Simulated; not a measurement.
## Electronic structure of PtS₂ in real space

The calculation's input:

```
crystal:
  lattice:
    - [1.7644429029, 1.018701585, 5.5230462153]
    - [-1.7644429029, 1.018701585, 5.5230462153]
    - [0.0, -2.0374031699, 5.5230462153]
  atoms:
    - { symbol: Pt, position: [0.0, 0.0, 0.0] }
    - { symbol: S, position: [0.2583047871, 0.2583047871, 0.2583047871] }
    - { symbol: S, position: [0.7416952129, 0.7416952129, 0.7416952129] }
kpoints:
  mp_grid: { grid: [4, 4, 4] }
hamiltonian:
  xc: hse06
scf:
  occupations: { method: fixed }
  n_extra_bands: 4
output:
  forces: true
  stress: true
  eigenvalues: true
  write_density: true
  write_potential: true
  elf: true
  volumetric_format: npy
```

Command:

```sh
dft run input.yaml --threads 4 --pin off --max-ram 3686MiB --backend cpu --events-out ev --progress --plain --runs-dir out
```

Below, planes, directions and counts refer to the conventional cell (a = 3.53 Å, b = 3.53 Å, c = 16.57 Å, α = 90.00°, β = 90.00°, γ = 120.00°).

Space group R-3m; started from the CdCl2 (3R octahedral) bulk prototype, which need not be the ambient phase; not relaxed (largest force 0.3 eV/Å).

Level of theory: DFT, HSE06, plane waves, PAW.

The density is the valence pseudo-density of a PAW calculation; it isn't the true density close to the nuclei.

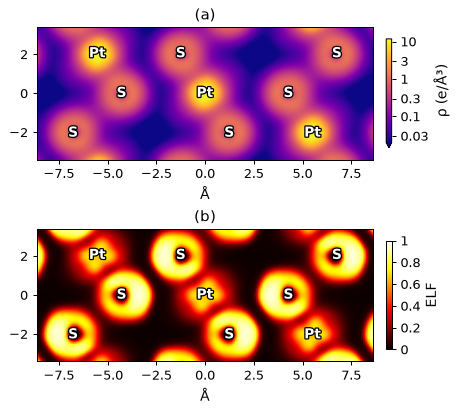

Figure 1. (a) valence charge density (pseudo); (b) ELF on the (110) plane of the conventional cell.

Describe what can be read from this map.

Atoms in the plane: Pt and S.
Pt–S (2.39 Å): ρ is about 0.68 e/Å³ halfway; the ELF peaks at about 0.90 in the valence shell of S, 0.8 Å from its nucleus, and is about 0.50 at the midpoint.
Between the atoms the lowest density in this plane is 0.008 e/Å³.
The features right at Pt lie inside the PAW spheres, where the map follows smoothed inner orbitals and isn't to be read closely.

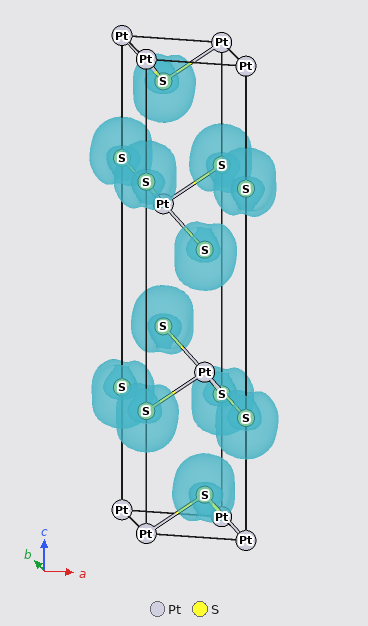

Figure 2. Isosurface of the electron localisation function at 0.7 (cyan), seen slightly off an axis. Only the valence region is drawn (cores and ρ < 0.01 e/Å³ removed). Sticks mark near contacts.

Identify the bonds, lone pairs and shells in this picture.

At this value the surface marks out six regions wrapped around S (the valence shell of each), counted in one cell of 9 atoms. Regions shared between cells count once.

Does the calculation make it a metal, or give it a gap?

It is gapped, with a Kohn–Sham gap of 1.8 eV on the k-point mesh (the band edges may lie off the mesh, which would make the gap smaller).

The HSE06 single point behind this (3 atoms in its input) needed 72 s of wall time on 4 threads (processor not recorded). The program was a development build.
